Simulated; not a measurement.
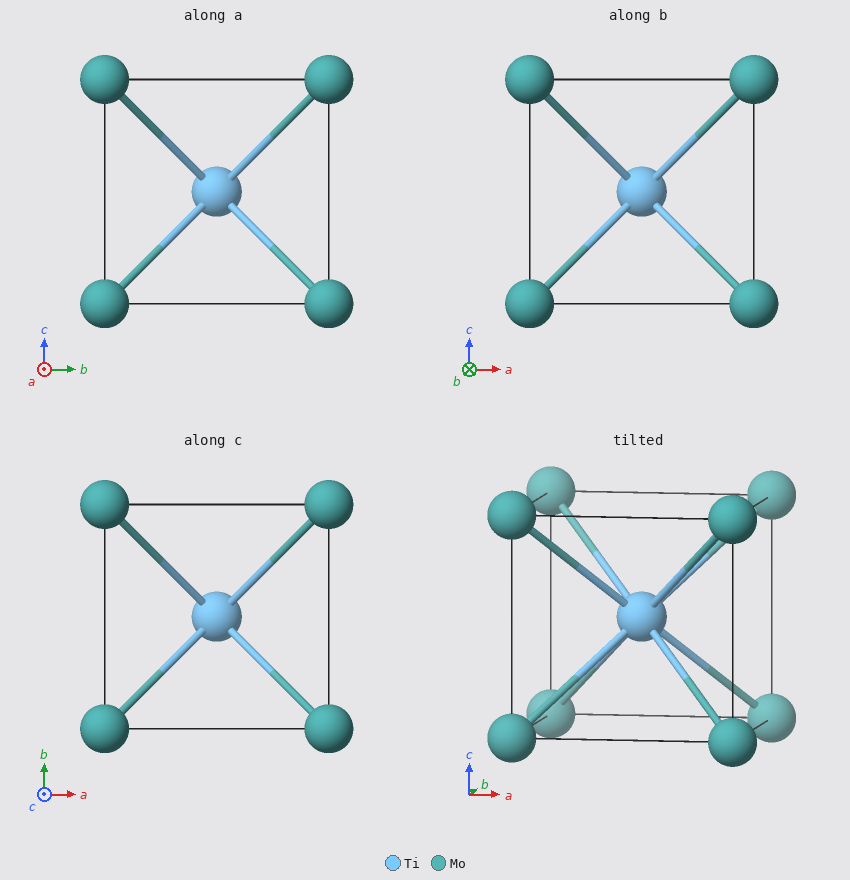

Drawn in the ball-and-stick manner and seen along the a axis, along the b axis, along the c axis and slightly off an axis. Lines trace the edges of the conventional unit cell.

Lattice parameters: a = 3.165 Å, b = 3.165 Å, c = 3.165 Å, α = 90.00°, β = 90.00°, γ = 90.00°.

Convert the drawing into a table of Wyckoff sites.

Answer. Space group Pm-3m (No. 221).
| atom | site | x | y | z |
| --- | --- | --- | --- | --- |
| Ti | 1b | 0.5000 | 0.5000 | 0.5000 |
| Mo | 1a | 0.0000 | 0.0000 | 0.0000 |

Starting structure: a structure type filled with these elements by a generator (whether the compound takes this form wasn't checked). Earlier steps of the study may have refined or changed the cell and positions. It was run through an electronic-structure code as a DFT input.

Cost: the PBE single point behind this (4 atoms in its input) needed 4.4 s (wall time) on one thread of Arm Neoverse V1, with a peak memory of 0.36 GiB. The host was shared, and the program was a development build.
